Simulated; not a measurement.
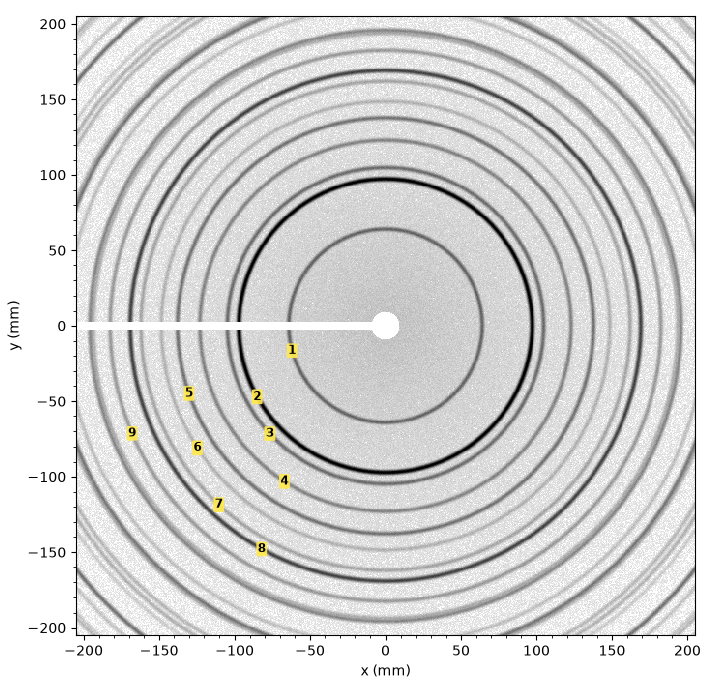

Simulated X-ray powder rings on a flat area detector normal to the beam: λ = 0.2066 Å, sample-to-detector distance 1220 mm, axes in mm from the beam centre, for a mixture of two phases. Kinematic intensities with B = 0.3 Å² for all atoms, without absorption; brightness goes as intensity to the power 0.4, clipped at the top, with counting noise. Reflections closer than the ring width show as one ring.

Phase I: In (Im-3m), a = 3.677 Å, b = 3.677 Å, c = 3.677 Å, α = 90.00°, β = 90.00°, γ = 90.00°; the input geometry of an electronic-structure calculation (not necessarily at equilibrium); the starting structure was generated, so it need not be a known form of this composition.
Phase II: In (Fd-3m), a = 6.826 Å, b = 6.826 Å, c = 6.826 Å, α = 90.00°, β = 90.00°, γ = 90.00°; the end point of a relaxation with DFT, revPBE, plane waves (420 eV) with PAW, scalar-relativistic; the starting structure was generated, so it need not be a known form of this composition.
Volume fractions 0.6 and 0.4.

**Assign each numbered ring to its phase and index it.**

```tsv
ring	radius	d (Å)	phase	hkl
1	64.0 mm	3.94	II	111
2	97.2 mm	2.60	I	110
3	104.7 mm	2.41	II	220
4	122.9 mm	2.06	II	311
5	137.7 mm	1.839	I	200
6	148.5 mm	1.707	II	400
7	162.0 mm	1.566	II	331
8	169.1 mm	1.501	I	211
9	182.4 mm	1.393	II	422
```

Of two timed runs behind this, the shorter needed 2.2 s of wall time and the longer 4.9 s, on 2 threads (processor not recorded). For example: revPBE relaxation, 4.9 s. The program was a development build.
